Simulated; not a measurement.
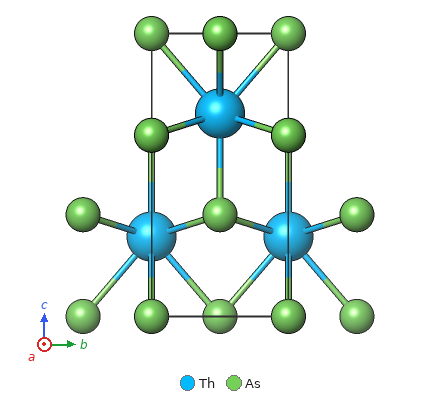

The structure, seen along [100]; the drawing may span several cells.

Structure (in its standard cell), the geometry relaxed at fixed volume with the program, DFT PBE, scalar-relativistic, plane waves, PAW:

```cif
data_structure
_symmetry_space_group_name_H-M 'P 1'
_symmetry_Int_Tables_number 1
_cell_length_a 4.1295
_cell_length_b 4.1295
_cell_length_c 8.5345
_cell_angle_alpha 90.000
_cell_angle_beta 90.000
_cell_angle_gamma 90.000
_cell_volume 145.54
loop_
_atom_site_label
_atom_site_type_symbol
_atom_site_fract_x
_atom_site_fract_y
_atom_site_fract_z
_atom_site_occupancy
Th1 Th 0.50000 0.00000 0.28252 1
Th2 Th 0.00000 0.50000 0.71748 1
As1 As 0.50000 0.00000 0.64042 1
As2 As 0.00000 0.50000 0.35958 1
As3 As 0.00000 0.00000 0.00000 1
As4 As 0.50000 0.50000 0.00000 1
```

> Predict the [100] zone-axis pattern (100 kV, kinematic, B = 1 Å²).

The spots form a rectangular net whose two shortest vectors correspond to d = 8.53 Å and 4.13 Å, 90.0° apart. They are 0 0 1 (weak) and 0 1 0 (itself extinct). The pattern has symmetry 2mm. A screw axis and a glide plane both extinguish reflections such as 0 1 0, 0 3 0; reflections such as 0 3 -2, 0 3 2 are allowed by the space group alone, but for these atoms absent or too weak to see.

Strongest reflections with d > 1.17 Å, one of each family (|F|² from tabulated Gaussian fits of the electron scattering factors, times a small damping for the curvature of the Ewald sphere):

| hkl | d (Å) | I (strongest = 100) |
| --- | --- | --- |
| 0 0 3 | 2.845 | 100 |
| 0 2 0 | 2.065 | 97 |
| 0 1 3 | 2.343 | 37 |
| 0 2 3 | 1.671 | 33 |
| 0 1 1 | 3.717 | 32 |
| 0 0 2 | 4.267 | 31 |

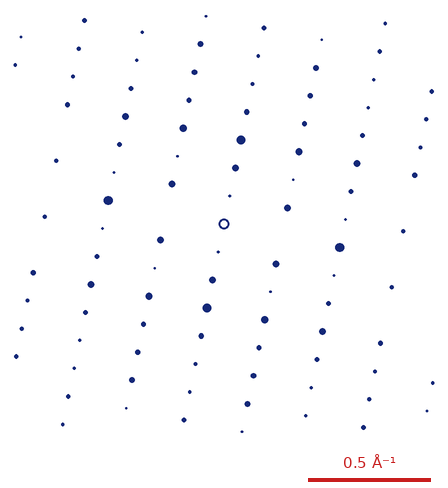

Calculated pattern, seen from the source side with [100] pointing towards the source.

Cost: the PBE fixed-volume relaxation behind this (6 atoms in its input) took 4.3 s (wall time) on 8 threads of Arm Neoverse V2. Command: `dft run input.yaml --threads 8 --pin off --max-ram 12288MiB --backend cpu --events-out ev --progress --plain --runs-dir out`. The host was shared, so the time is rough. The program was a development build.
